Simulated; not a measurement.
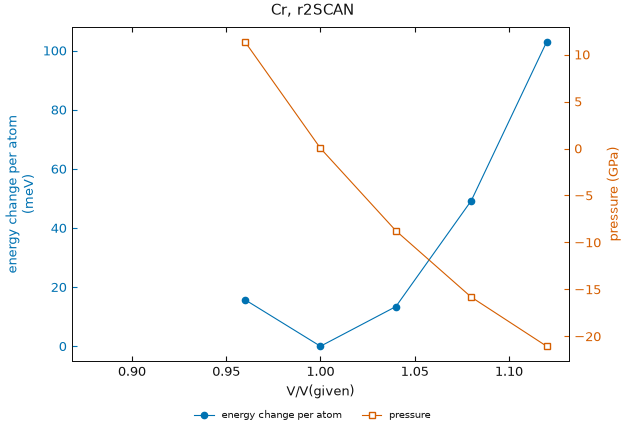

The picture above shows the energy change per atom and pressure against V/V(given) for Cr, space group Fm-3m (No. 225).

Cell as given: a = 2.543 Å, b = 2.543 Å, c = 2.543 Å, α = 60.00°, β = 60.00°, γ = 60.00°; 1 atom.

How it was computed, with an electronic-structure code: plane-wave DFT, scalar-relativistic PAW made under PBE with cores redone for the functional, no dispersion; the given relaxed cell is scaled uniformly, energy at zero smearing counts from the unscaled cell, pressure at the given Fermi-Dirac smearing is positive in compression. Level: r2SCAN, spin-polarised.

```json
{"setting": "wave cutoff", "value": "500 eV"}
{"setting": "smearing width", "value": "0.05 eV"}
{"setting": "k mesh", "value": "17×17×17"}
```

V(given) is 11.63 Å³/atom.

The points at V/V(given) 0.88 and 0.92 are left out of the plot. What values does the calculation give there?

| V/V(given) | energy change per atom (meV) | pressure (GPa) |
| --- | --- | --- |
| 0.88 | 164 | 42.21 |
| 0.92 | 68 | 25.20 |

Limits of the calculation: search for a lower magnetic state is off.

Time and hardware: 7 timed runs behind this (r2SCAN equation of state) needed 20 to 35 s of wall time each (median 24 s), on one thread of Intel Xeon Platinum 8259CL (Skylake/Cascade Lake). The hosts were shared with other jobs. The program was a development build.
